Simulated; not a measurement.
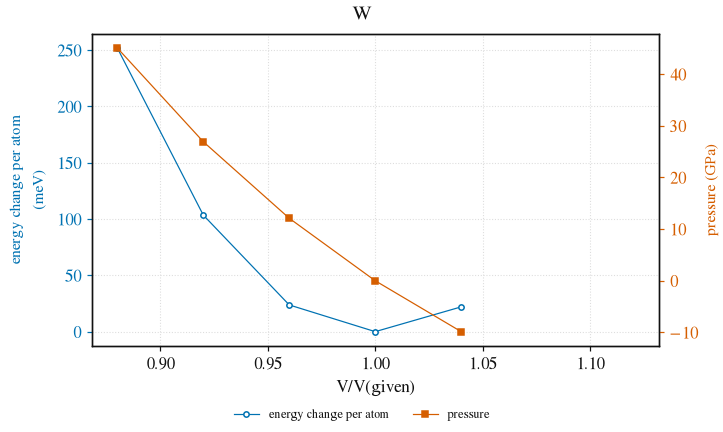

Plotted: energy change per atom and pressure against V/V(given) for W, space group P6_3/mmc (No. 194).

Cell as given: a = 2.797 Å, b = 2.797 Å, c = 9.868 Å, α = 90.00°, β = 90.00°, γ = 120.00°; 4 atoms.

Calculation: plane-wave DFT, scalar-relativistic PAW made under PBE with cores redone for the functional, no dispersion; the given relaxed cell is scaled uniformly, energy at zero smearing counts from the unscaled cell, pressure at the given Fermi-Dirac smearing is positive in compression. Level: RPBE, no spin polarisation.

| setting | value |
| --- | --- |
| wave cutoff | 420 eV |
| smearing width | 0.1 eV |
| k mesh | 15×15×4 |

V(given) is 16.71 Å³/atom.

The points at V/V(given) 1.08 and 1.12 are left out of the plot. What values does the calculation give there?

```csv
V/V(given),energy change per atom (meV),pressure (GPa)
1.08,81,-17.89
1.12,171,-24.38
```

Timing: 7 timed runs behind this (RPBE equation of state; inputs of 4 atoms) took 3.1 to 4.9 s of wall time each (median 4 s), on 2 threads of Arm Neoverse V1. The hosts were shared, so the times are rough. The program was a development build.
